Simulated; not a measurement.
One cell, run at 7 values of the smearing width.
The run: Nb (Im-3m, 1 atom in the cell), by DFT, LDA (PW92), plane waves (420 eV) with PAW, scalar-relativistic; 14×14×14 k-mesh, Methfessel–Paxton smearing.
ΔE is the free energy less its value at the smallest setting, 0.01 eV.
Dashed lines or grey bands mark the tolerance: 1 meV/atom.
On logarithmic panels, open markers lie below the reference value and filled ones above.
Values: 1 eV, 0.6 eV, 0.3 eV, 0.2 eV, 0.1 eV, 0.03 eV and 0.01 eV.

How do the results converge (to 1 meV/atom)?

Answer. The free energy is within 1 meV/atom of the smallest setting's value from 0.2 eV down. It is off by 32 meV/atom at 1 eV, 13 meV/atom at 0.6 eV and 1.2 meV/atom at 0.3 eV.

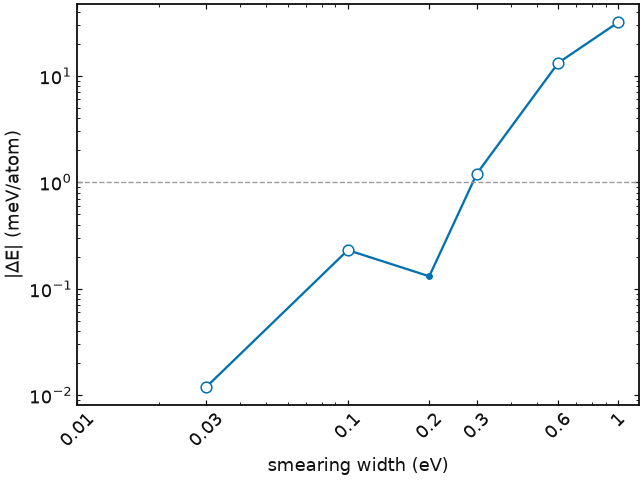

Run times: 7 timed runs behind this needed 0.53 to 0.83 s of wall time each (median 0.74 s), on 2 threads of Arm Neoverse V2. The hosts were shared with other jobs. The program was a development build.
